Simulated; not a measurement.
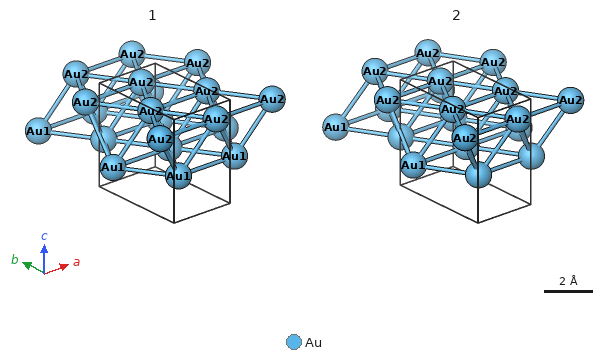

Two geometries of solid Au (a generated structure, set up in Cmcm), drawn at one scale. One is the start of a relaxation, the other its converged end. A ball-and-stick model of the conventional cell (2 times the calculation's cell), repeated 2 × 2 × 1 with one cell outlined, seen from a free direction. Lengths and directions refer to the drawn axes.

All numbers below come from DFT PBE, scalar-relativistic, plane waves, PAW. Set-up: plane-wave cutoff 420 eV; k-point mesh 22 × 22 × 12; occupations gaussian; smearing width 0.1 eV; no spin polarisation; cell and atoms relaxed; force threshold 0.01 eV/Å; at most 80 steps.

Q: Which geometry has the lower energy?

A: Structure 2 is the relaxed one. The largest moves relative to the cell, 0.092 Å, are those of Au1 and Au2. Au1 goes along +b. The drawn cell changes as follows: a 3.095 → 2.920 Å (−5.7 %), b 4.863 → 5.050 Å (+3.8 %), c 4.797 → 4.887 Å (+1.9 %); the volume changes by −0.2 %. Near-neighbour distances that change, for instance: Au1–Au1 3.095 → 2.920 Å, Au1–Au2 2.923 → 2.968 Å, Au1–Au1 (another image) 2.882 → 2.917 Å, Au1–Au2 (another image) 2.999 → 2.968 Å. The space group (tolerance 0.01 Å) goes from Cmcm (No. 63) to P6_3/mmc (No. 194). After 6 accepted moves (9 points after the start) the energy has fallen by 6.2 meV per atom. The largest force component goes from 0.0078 to under 0.0001 eV/Å. Pressure: −0.18 GPa at the start and 0.00 GPa at the end. The line search rejected the trial step at point 2 of the run, counted from 0. The SCF was repeated twice at an unchanged geometry on a basis and grid sized afresh for the cell, which shifted the energy by less than 0.05 meV per atom at most.

Timing: the PBE cell relaxation behind this (2 atoms in its input) took 4.7 min of wall time on one thread of Arm Neoverse V2, with a peak memory of 0.83 GiB. The command was `dft run input.yaml --threads 1 --pin off --max-ram 2560MiB --backend cpu --events-out ev --progress --plain --runs-dir out`. The host was shared with other jobs. The program was a development build.
